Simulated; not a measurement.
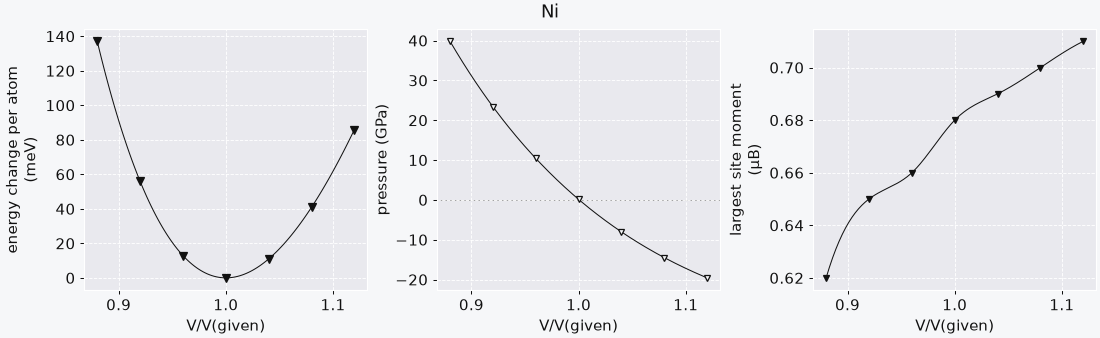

Computed with an electronic-structure code: plane-wave DFT, scalar-relativistic PAW made under PBE with cores redone for the functional, no dispersion; the given relaxed cell is scaled uniformly, energy at zero smearing counts from the unscaled cell, pressure at the given Fermi-Dirac smearing is positive in compression. Level: PBEsol, spin-polarised. The state reached is ferromagnetic.

- wave cutoff: 420 eV
- smearing width: 0.05 eV
- k mesh: 17×17×9

Starting cell:
```
CELL_PARAMETERS angstrom
2.44761 0.00000 0.00000
-1.22381 2.11970 0.00000
0.00000 0.00000 4.01425
ATOMIC_POSITIONS crystal
Ni 0.33333 0.66667 0.25000
Ni 0.66667 0.33333 0.75000
```

Caption: Energy change per atom, pressure and largest site moment against V/V(given) for Ni, space group P6_3/mmc (No. 194).

V(given) is 10.41 Å³/atom.

A third-order Birch–Murnaghan fit gives V0 = 10.41 Å³/atom, B0 = 229 GPa and B′ = 4.8. The energy change per atom is 137 meV at V/V(given) 0.88 and 86 meV at 1.12; the lowest computed point is at V/V(given) 1.00 (0 meV), and no other minimum shows. The pressure falls from 39.83 GPa at V/V(given) 0.88 to −19.59 GPa at 1.12, and changes sign near 1.00. The largest site moment rises from 0.62 μB at V/V(given) 0.88 to 0.71 μB at 1.12.

Limits of the calculation: search for a lower magnetic state is off.

One of the inputs:
```
crystal:
  lattice:
    - [2.4145346145, 0.0, 0.0]
    - [-1.2072673072, 2.0910483145, 0.0]
    - [0.0, 0.0, 3.9600013927]
  atoms:
    - { symbol: Ni, position: [0.3333333333, 0.6666666667, 0.25], spin: 0.671 }
    - { symbol: Ni, position: [0.6666666667, 0.3333333333, 0.75], spin: 0.671 }
hamiltonian:
  xc: pbesol
  pseudopotentials:
    kind: paw
    paw:
      Ni: "pseudopotentials/Ni.paw"
basis:
  ecutwfc: 420
  fft_grid_basis: typed
kpoints:
  mp_grid: { grid: [17, 17, 9], shift: [0, 0, 0] }
magnetization:
  spin_polarized: true
scf:
  occupations: { method: fermi_dirac, width: 0.05 }
  lower_state_search: "off"
output:
  stress: true
  write_density: true
  write_potential: true
  elf: true
  volumetric_format: npy
```

Timing: 7 timed runs behind this (PBEsol equation of state; inputs of 2 atoms) needed 8.7 to 14 s of wall time each (median 10 s), on 2 threads (processor not recorded). The program was a development build.
